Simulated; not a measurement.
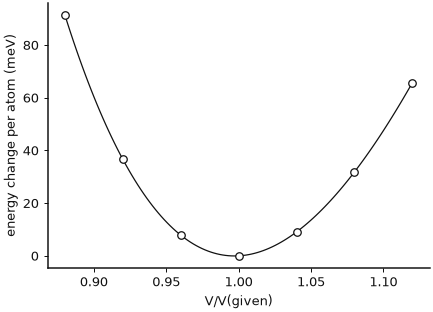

The figure shows the energy change per atom against V/V(given) for Se, space group P6_3/mmc (No. 194).

Starting cell:
```
Se
1.0
     3.53166    0.00000    0.00000
    -1.76583    3.05851    0.00000
     0.00000    0.00000    3.81366
Se
2
Direct
  0.33333 0.66667 0.25000
  0.66667 0.33333 0.75000
```

How it was computed, with an electronic-structure code: plane-wave DFT, scalar-relativistic PAW made under PBE with cores redone for the functional, no dispersion; the given relaxed cell is scaled uniformly, energy at zero smearing counts from the unscaled cell, pressure at the given Fermi-Dirac smearing is positive in compression. Level: LDA, no spin polarisation.

| setting | value |
| --- | --- |
| wave cutoff | 420 eV |
| smearing width | 0.1 eV |
| k mesh | 12×12×9 |

V(given) is 20.60 Å³/atom.

This calculation gives: equilibrium volume 20.54 Å³/atom and bulk modulus 83.0 GPa.

Now the level changes from LDA to PBEsol, each curve being scaled from that level's own relaxed cell. What happens?

The equilibrium volume rises from 20.54 to 20.96 Å³/atom (+2.0 %) and the bulk modulus falls from 83.0 to 78.4 GPa (−5.5 %).

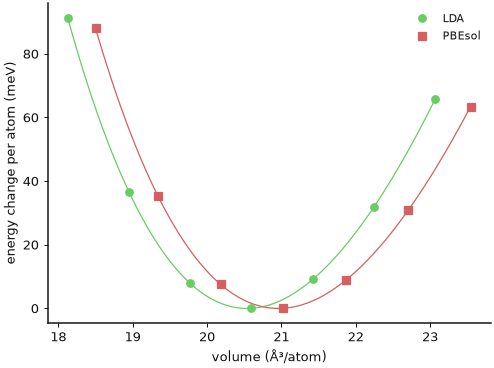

The two results together.

V0 and the bulk modulus come from third-order Birch–Murnaghan fits.

Timing: 14 timed runs behind this (inputs of 2 atoms) took 1.7 to 2.6 s of wall time each (median 2.1 s), on 2 threads of Arm Neoverse V1. The hosts were shared, and the program was a development build.
